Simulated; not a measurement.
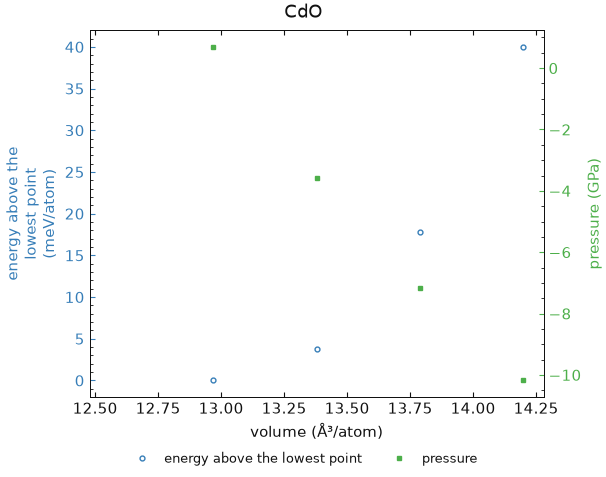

The figure shows the energy above the lowest point and pressure against volume for CdO, space group Fm-3m (No. 225) (one of a set of cubic test structures, which need not be the stable phase).

How it was computed, with a development build: equation of state of a cubic crystal from periodic Kohn-Sham density functional theory without spin, third-order Birch-Murnaghan fit to the free energies; pressure corrected for the finite basis. Level: HSE06.

structure type rock salt; atoms in cell 2; space group number 225; lattice centring face-centred primitive; k mesh 4×4×4; occupation method Fermi–Dirac; occupation width 0.05 eV; wave cutoff 420 eV; datasets soft-1 PAW; density tolerance 1e-10 eV; bands 17; density cutoff ratio 4; search for lower states default; exchange singularity regularized.

The point at volume 12.56 Å³/atom is left out of the plot. What does the calculation give there?

```json
{"volume (Å³/atom)": "12.56", "energy above the lowest point (meV/atom)": "8.3", "pressure (GPa)": "5.8"}
```

Limits of the calculation: coarse k-mesh, values are not converged in k.
